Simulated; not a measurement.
# Band-structure calculation, with input and output: HfO2 (part 4 of 4)

The same run, continued: HfO2 (slab, 12 atoms in the cell); DFT PBE, spin-orbit coupling, plane waves, PAW; cutoff 420 eV, 9×9×1 k-mesh, Gaussian smearing of 0.05 eV. It belongs to a series of runs on one base structure; here: bands of the relaxed slab with spin-orbit coupling.

Geometry of the input (Å; fractional positions):
```
3.6046  0.0000  0.0000
-1.8023  3.1216  0.0000
0.0000  0.0000  26.0367
O  0.6667  0.3333  0.2697
O  0.0000  0.0000  0.3337
Hf 0.6667  0.3333  0.3411
O  0.3333  0.6667  0.3927
O  0.6667  0.3333  0.4603
Hf 0.3333  0.6667  0.4666
O  0.0000  0.0000  0.5181
O  0.3333  0.6667  0.5856
Hf 0.0000  0.0000  0.5920
O  0.6667  0.3333  0.6446
O  0.0000  0.0000  0.7340
Hf 0.6667  0.3333  0.7182
```

Output, continued:
```
  k-point 11: bands = ["-59.1685", "-59.1685", "-58.9518", "-58.9518", "-57.6026", "-57.6026", "-55.7338", "-55.7338", "-33.6211", "-33.5885", "-33.3937", "-33.3598", "-32.0457", "-32.0122", "-30.2207", "-30.1843", "-26.1909", "-26.1230", "-26.0788", "-25.9738", "-25.8563", "-25.8312", "-25.7633", "-25.7528", "-24.6264", "-24.4895", "-24.4203", "-24.4130", "-22.8562", "-22.7372", "-22.6595", "-22.6206", "-15.7689", "-15.4265", "-15.1655", "-15.1614", "-15.0210", "-14.6579", "-13.9601", "-13.9395",
      "-13.6822", "-13.3177", "-12.6298", "-12.6086", "-12.4860", "-12.1131", "-10.4332", "-10.4149", "-10.0729", "-10.0621", "-10.0473", "-10.0312", "-9.9893", "-9.9624", "-9.8365", "-9.8070", "-9.8005", "-9.7802", "-9.7796", "-9.7602", "-8.4842", "-8.4547", "-8.4504", "-8.4309", "-8.4298", "-8.4108", "-8.3433", "-8.3386", "-8.3332", "-8.3111", "-8.2850", "-8.2726", "-8.2592", "-8.2108", "-8.1291", "-8.0710", "-8.0674", "-8.0624", "-8.0579", "-8.0440",
      "-8.0341", "-8.0289", "-6.7766", "-6.7185", "-6.7182", "-6.7119", "-6.7078", "-6.6960", "-6.6848", "-6.6801", "-6.6327", "-6.5998", "-6.5726", "-6.5514", "-6.5312", "-6.5107", "-4.9341", "-4.8678", "-4.8404", "-4.8374", "-4.8371", "-4.8047", "-4.7939", "-4.7798", "-2.8444", "-2.8022", "-2.7247", "-2.7112", "-2.4073", "-2.3934", "-2.2420", "-2.0960", "-1.8496", "-1.6942", "-1.6698", "-1.5857", "-1.5847", "-1.5742", "-1.2526", "-1.2480",
      "-1.0465", "-0.8757", "-0.4356", "-0.3163", "-0.2856", "-0.2117", "-0.1140", "-0.0919", "0.0403", "0.0518", "0.3009", "0.3052", "0.4824", "0.6543", "1.1293", "1.2552", "1.3836", "1.3920", "1.6810", "1.7538", "1.9229", "2.0737", "2.7242", "2.7403", "2.9546", "2.9618", "3.4808", "3.6787", "3.8917", "3.8969", "3.9683", "3.9845", "4.7048", "4.7379", "5.0305", "5.2340", "5.6358", "5.7731", "6.4484", "6.6501",
      "6.7728", "6.9122", "7.1793", "7.3261", "7.7523", "7.7737", "8.1032", "8.2529", "8.3864", "8.4512", "8.5137", "8.6207", "8.6475", "8.8043", "9.0241", "9.1387", "9.4817", "9.5863", "9.7895", "9.8441", "10.3774", "10.4124", "10.5529", "10.5655", "10.6294", "10.6352", "10.8751", "10.9084", "11.1176", "11.1218", "11.3257", "11.5299", "11.6201", "11.6630", "12.2039", "12.2091", "12.2133", "12.2646", "12.6496", "12.7037",
      "12.7647", "12.8609", "12.9437", "12.9730", "13.3429", "13.3443", "13.4801", "13.4927", "13.9806", "14.0234", "14.4145", "14.4238"]
--- Löwdin populations: 12 sites ---
  site symbol       q [e]
     0      O      6.2836
     1      O      6.5210
     2     Hf     24.6403
     3      O      6.6600
     4      O      6.6378
     5     Hf     24.6088
     6      O      6.6604
     7      O      6.6382
     8     Hf     24.6105
     9      O      6.6713
    10      O      6.6705
    11     Hf     24.9523
  spilling = 0.002930 (of n_electrons = 152.000000)
```

File populations.tsv:
```
# site	symbol	l	j	q
# orbitals = lowdin
# n_electrons = 152.000000
# spilling = 0.002930
0	O	0_2S	0.5	1.847556
0	O	1_2P	0.5	1.496659
0	O	1_2P	1.5	2.939395
1	O	0_2S	0.5	1.697510
1	O	1_2P	0.5	1.615193
1	O	1_2P	1.5	3.208306
2	Hf	0_5S	0.5	1.974952
2	Hf	0_6S	0.5	0.414996
2	Hf	1_5P	0.5	1.993801
2	Hf	1_5P	1.5	3.978952
2	Hf	2_5D	1.5	0.934787
2	Hf	2_5D	2.5	1.350532
2	Hf	3_4F	2.5	5.996852
2	Hf	3_4F	3.5	7.995391
3	O	0_2S	0.5	1.733906
3	O	1_2P	0.5	1.649312
3	O	1_2P	1.5	3.276755
4	O	0_2S	0.5	1.684499
4	O	1_2P	0.5	1.657928
4	O	1_2P	1.5	3.295340
5	Hf	0_5S	0.5	1.971999
5	Hf	0_6S	0.5	0.440465
5	Hf	1_5P	0.5	1.994140
5	Hf	1_5P	1.5	3.980845
5	Hf	2_5D	1.5	0.907962
5	Hf	2_5D	2.5	1.318854
5	Hf	3_4F	2.5	5.997674
5	Hf	3_4F	3.5	7.996823
6	O	0_2S	0.5	1.734258
6	O	1_2P	0.5	1.648383
6	O	1_2P	1.5	3.277729
7	O	0_2S	0.5	1.684563
7	O	1_2P	0.5	1.658186
7	O	1_2P	1.5	3.295436
8	Hf	0_5S	0.5	1.972356
8	Hf	0_6S	0.5	0.445495
8	Hf	1_5P	0.5	1.994146
8	Hf	1_5P	1.5	3.980807
8	Hf	2_5D	1.5	0.906478
8	Hf	2_5D	2.5	1.316837
8	Hf	3_4F	2.5	5.997643
8	Hf	3_4F	3.5	7.996779
9	O	0_2S	0.5	1.745780
9	O	1_2P	0.5	1.647385
9	O	1_2P	1.5	3.278175
10	O	0_2S	0.5	1.741732
10	O	1_2P	0.5	1.645656
10	O	1_2P	1.5	3.283099
11	Hf	0_5S	0.5	1.978373
11	Hf	0_6S	0.5	0.601131
11	Hf	1_5P	0.5	1.994543
11	Hf	1_5P	1.5	3.981567
11	Hf	2_5D	1.5	1.031545
11	Hf	2_5D	2.5	1.370911
11	Hf	3_4F	2.5	5.997609
11	Hf	3_4F	3.5	7.996611
```

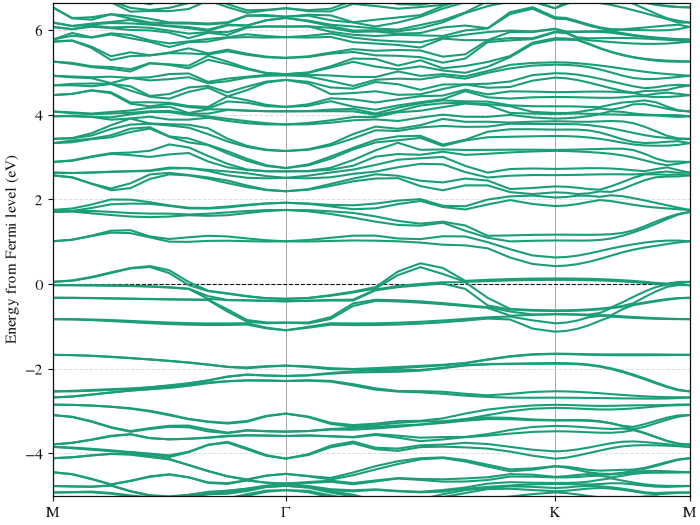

**Figure 1.** Band structure along M–Γ–K–M, with energies from the Fermi level. Bands cross the Fermi level: a metal at this level of theory.

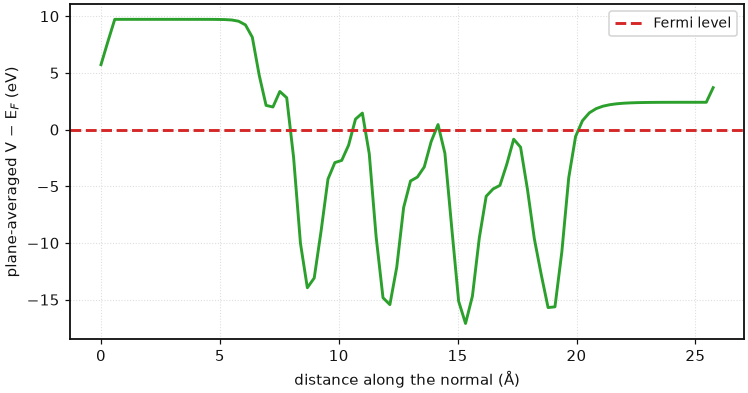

**Figure 2.** Plane average of the electrostatic potential energy of an electron across the cell, from the Fermi level. The vacuum level lies 2.41 eV above the Fermi level on the upper side and 9.72 eV on the lower.

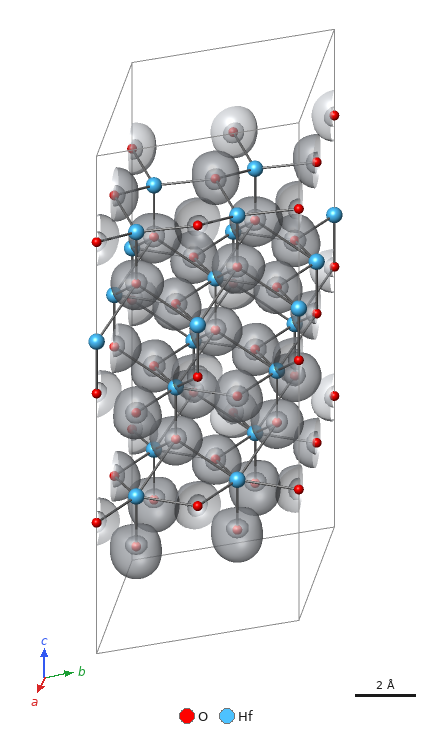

**Figure 3.** Isosurface of the ELF at 0.7 (grey), seen at an oblique angle. Only the valence region is drawn (cores and ρ < 0.01 e/Å³ removed). Sticks mark near contacts. Counts are for one cell; the picture repeats the cell along the surface.  Values along some short contacts: Hf–O (1.86 Å): the ELF peaks at about 0.80 in the valence shell of O, 0.5 Å from its nucleus, and drops to about 0.30 between the two atoms (no shared pair; the contact is polar). Hf–O (1.92 Å): the ELF peaks at about 0.80 in the valence shell of O, 0.6 Å from its nucleus, and drops to about 0.25 between the two atoms (no shared pair; the contact is polar). The fields are those of the smooth PAW valence density.

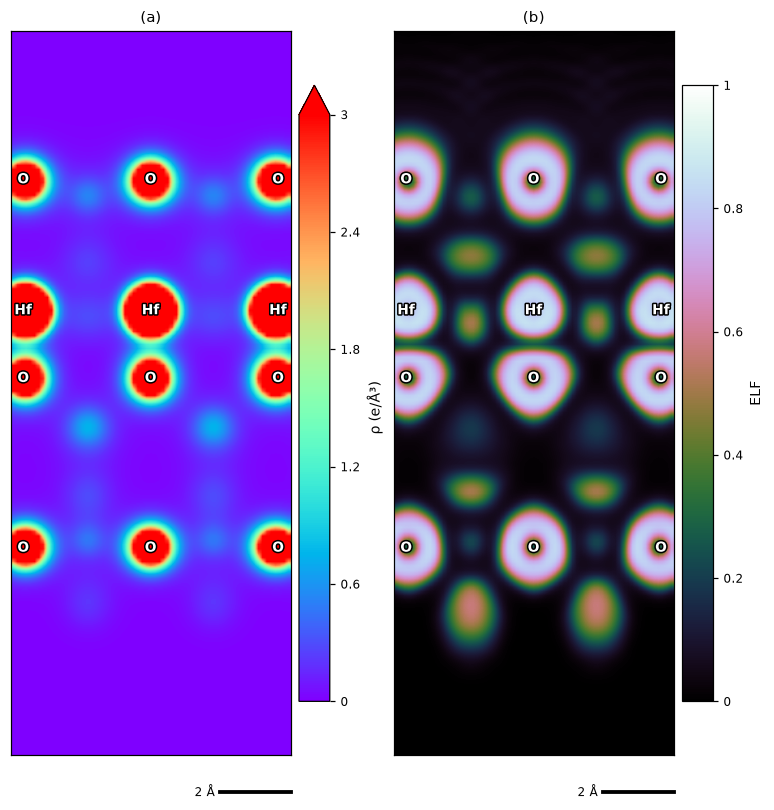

**Figure 4.** (a) valence pseudo-density; (b) electron localisation function on the (010) plane of the calculation cell, a cut from vacuum to vacuum. The section cuts through O and Hf sites. Hf–O (1.92 Å): ρ is about 1.2 e/Å³ halfway; the ELF peaks at about 0.80 in the valence shell of O, 0.6 Å from its nucleus, and drops to about 0.25 between the two atoms; a polar contact without a shared pair, in a metal. The density dies away to nearly zero in the vacuum. The strong features right at Hf lie inside the PAW spheres (semicore, d or f shells) and say nothing about bonding.

Key numbers:

- outcome: converged
- electrons treated: 152
- free energy: −67512.1429 eV
- work function, top face: 2.41 eV
- work function, bottom face: 9.72 eV
- Fermi energy: 4.604 eV
- gap on the k-point mesh: none (metallic)
- net moment of the cell: 0.00 μB
- integrated absolute moment: 0.00 μB
- work function (upper face): 2.41 eV
- largest force (length of the vector): 0.024 eV/Å
- hardware: 2 threads of Arm Neoverse V1, 24 GiB of memory available, shared host
- wall time: 24 min (CPU time 48 min)
- peak memory: 3.6 GiB

Notes:

Notes on the run: the density in the vacuum is higher than it should be, so vacuum levels may be off; the exchange-correlation potential is rough where the density is thin.
